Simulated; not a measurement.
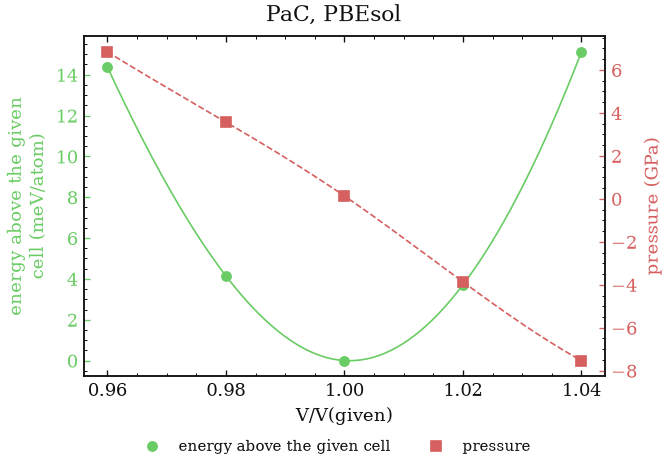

The figure shows the energy above the given cell and pressure against V/V(given) for PaC, space group Fm-3m (No. 225) (cell built by us, not taken from a database).

Cell as given: a = 3.561 Å, b = 3.561 Å, c = 3.561 Å, α = 60.00°, β = 60.00°, γ = 60.00°; 2 atoms.

Computed with an electronic-structure code: plane-wave density functional theory, PAW datasets, Gaussian smearing 0.05 eV: equation of state, the given cell scaled in volume with shape and atoms relaxed at each volume (as far as symmetry leaves them free). Level: PBEsol, collinear spin, no spin-orbit coupling. The state reached is without moments.

| setting | value |
| --- | --- |
| PAW set | soft_2 |
| wave cutoff | 420 eV |
| k mesh | 10×10×10 |

V(given) is 15.96 Å³/atom.

Question: At which V/V(given) is the energy above the given cell least?

Answer: The lowest computed point is at V/V(given) 1.00 (0.00 meV/atom), and no other minimum shows among the points.

Question: What does the pressure do across the range?

Answer: It falls from 6.8 GPa at V/V(given) 0.96 to −7.5 GPa at 1.04, and changes sign near 1.00.

Limits of the calculation: no fit given, since scatter or the place of the minimum failed its tests; in some of the runs the starting moments died away.

Cost: 5 of the runs behind this (inputs of 2 atoms) took 3.5 to 6.3 s of wall time each (median 4 s), on 4 threads (processor not recorded). Launch command: `dft run input.yaml --threads 4 --pin off --max-ram 4096MiB --backend cpu --events-out ev --progress --plain --runs-dir out`. The program was a development build.
